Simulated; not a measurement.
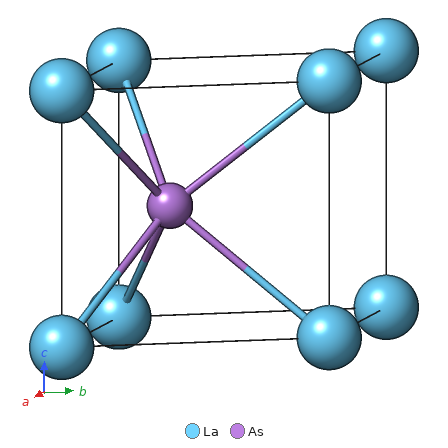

System: LaAs, space group P-6m2 (No. 187) (cell built by us, not taken from a database). The picture shows the conventional cell.

The given structure:
```cif
data_structure
_symmetry_space_group_name_H-M 'P 1'
_symmetry_Int_Tables_number 1
_cell_length_a 4.2305
_cell_length_b 4.2305
_cell_length_c 3.8766
_cell_angle_alpha 90.000
_cell_angle_beta 90.000
_cell_angle_gamma 120.000
_cell_volume 60.08
loop_
_atom_site_label
_atom_site_type_symbol
_atom_site_fract_x
_atom_site_fract_y
_atom_site_fract_z
_atom_site_occupancy
La1 La 0.00000 0.00000 0.00000 1
As1 As 0.66667 0.33333 0.50000 1
```

One of the inputs:
```
crystal:
  lattice:
    - [4.2584700758, 0.0, 0.0]
    - [-2.1292350379, 3.6879432669, 0.0]
    - [0.0, 0.0, 3.9022879753]
  atoms:
    - { symbol: La, position: [0.0, 0.0, 0.0] }
    - { symbol: As, position: [0.6666666667, 0.3333333333, 0.5] }
basis:
  ecutwfc: 500
  ecutrho_ratio: 4
kpoints:
  mp_grid: { grid: [10, 10, 10] }
hamiltonian:
  xc: r2scan
scf:
  occupations: { method: gaussian, width: 0.05 }
output:
  forces: true
  stress: true
  eigenvalues: true
relax:
  f_tol: 0.01
  max_steps: 40
  cell: { stress_tol: 0.1, fix: [volume] }
```

Command:
```bash
dft run input.yaml --threads 2 --pin off --max-ram 2662MiB --backend cpu --events-out ev --progress --plain --runs-dir out
```

How it was computed, with an electronic-structure code: plane-wave density functional theory, PAW datasets, Gaussian smearing 0.05 eV: equation of state, the given cell scaled in volume with shape and atoms relaxed at each volume (as far as symmetry leaves them free); third-order Birch-Murnaghan fit. Level: r2SCAN, no spin polarisation.

| setting | value |
| --- | --- |
| PAW set | soft_2 |
| wave cutoff | 500 eV |
| k mesh | 10×10×10 |

V(given) is 30.04 Å³/atom.

Predict the energy above the given cell and pressure against V/V(given). The V/V(given) takes the values 0.96, 0.98, 1.00, 1.02, 1.04, 1.07.

A third-order Birch–Murnaghan fit gives V0 = 30.08 Å³/atom, B0 = 62.7 GPa and B′ = 4.1. The energy above the given cell is 10.72 meV/atom at V/V(given) 0.96 and 24.80 meV/atom at 1.07; the lowest computed point is at V/V(given) 1.00 (0.00 meV/atom). The pressure falls from 2.875 GPa at V/V(given) 0.96 to −3.646 GPa at 1.07, and changes sign near 1.00.

```tsv
V/V(given)	energy above the given cell (meV/atom)	pressure (GPa)
0.96	10.72	2.875
0.98	2.74	1.410
1.00	0.00	0.082
1.02	1.99	-1.116
1.04	8.26	-2.203
1.07	24.80	-3.646
```

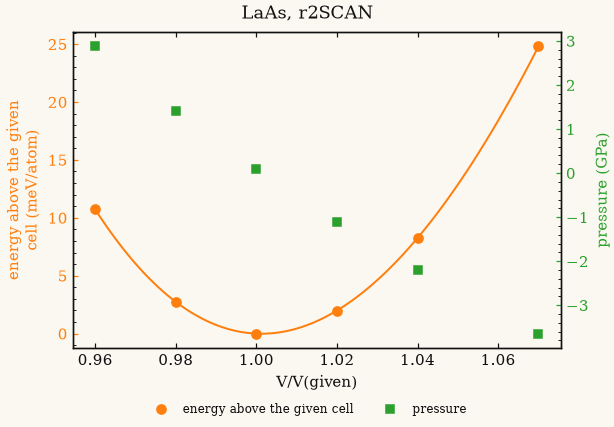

Wall times with 2 atoms in the input, where recorded: r2SCAN single point, 40 s; r2SCAN fixed-volume relaxation (5 runs), 36 to 43 s each. They ran on 2 threads of Arm Neoverse V2. This isn't a like-for-like benchmark. The hosts were shared, and the program was a development build.
